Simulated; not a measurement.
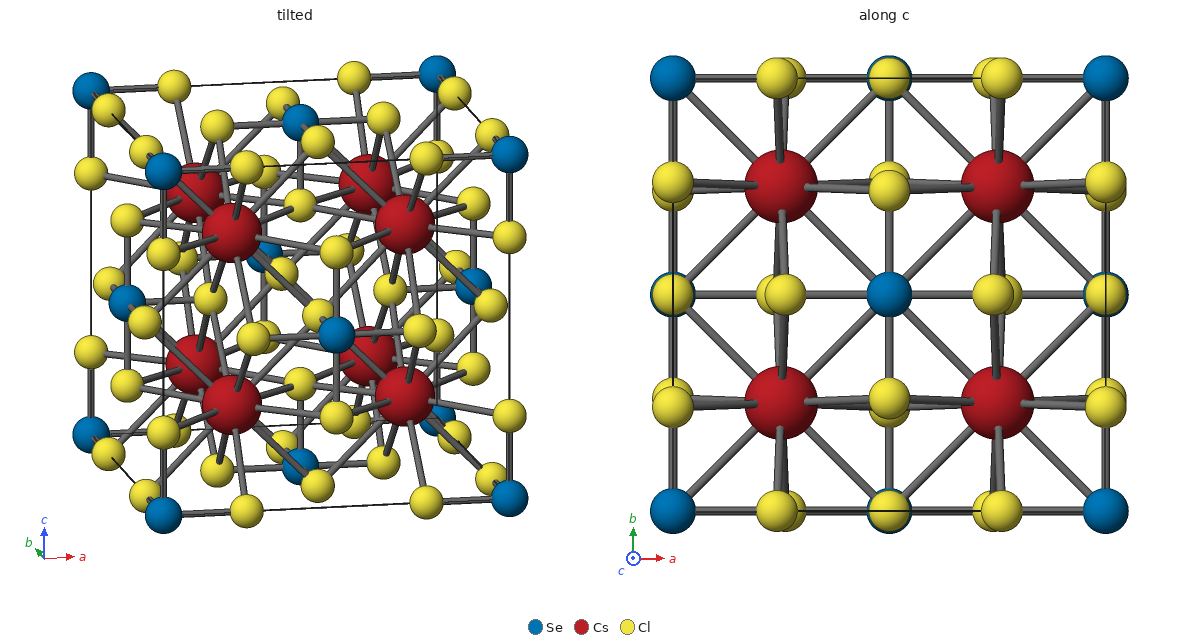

An orthographic ball-and-stick view of the structure, slightly off an axis and along the c axis. The box is the conventional unit cell; atoms on or close to its faces, edges and corners are drawn wherever they repeat. Cell: a = 10.02 Å, b = 10.02 Å, c = 10.02 Å, α = 90.00°, β = 90.00°, γ = 90.00°.

The geometry is that of a generated cell, made by putting these elements into a known structure type (the compound may or may not exist in this form), without relaxation. The program was used for an electronic-structure calculation on it.

Summary of the structure:

Answer. It has the composition Cs2SeCl6. Its lattice is face-centred cubic, its space group Fm-3m (No. 225). In the cell are 8 Cs, 4 Se, 24 Cl, which makes 4 formula units. Within bonding distance, the neighbour counts come to Cs 12, Se 6 and Cl 5.

All computed values are from the program, DFT, PAW plane waves, r2SCAN. Settings: plane-wave cutoff 500 eV, k-points about 0.22 Å⁻¹ apart, Gaussian smearing of 0.1 eV, no spin polarisation.

What is the electronic character?

Answer. A semiconductor at this level, with a gap of 2.73 eV on the k-mesh.

List the Bader charges.

Answer. Cs +0.87 e; Se +1.29 e; Cl -0.50 e.

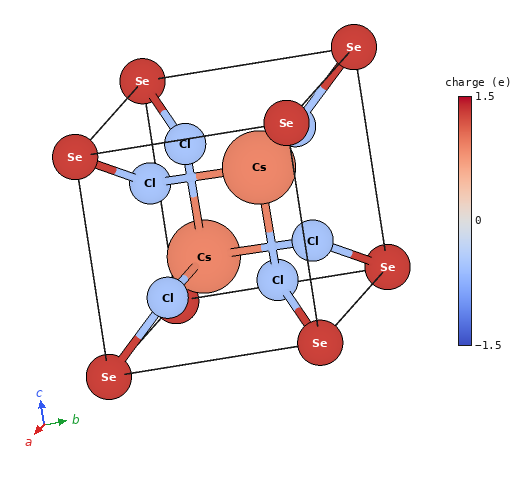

The atoms coloured by those charges. The run's cell of 9 atoms is drawn, so axes and origin can differ from the first picture.

Is the structure relaxed at this level of theory?

Answer. No. The largest force is 0.11 eV/Å, on Cl. The pressure is 2.3 GPa, so the cell would expand.

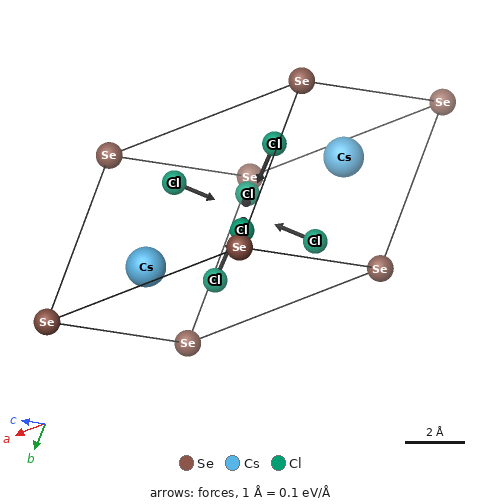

The forces as arrows. The run's cell of 9 atoms is drawn, so axes and origin can differ from the first picture.

The run behind this (9 atoms in its input) took 2.1 min of wall time on one thread (processor not recorded). The program was a development build.
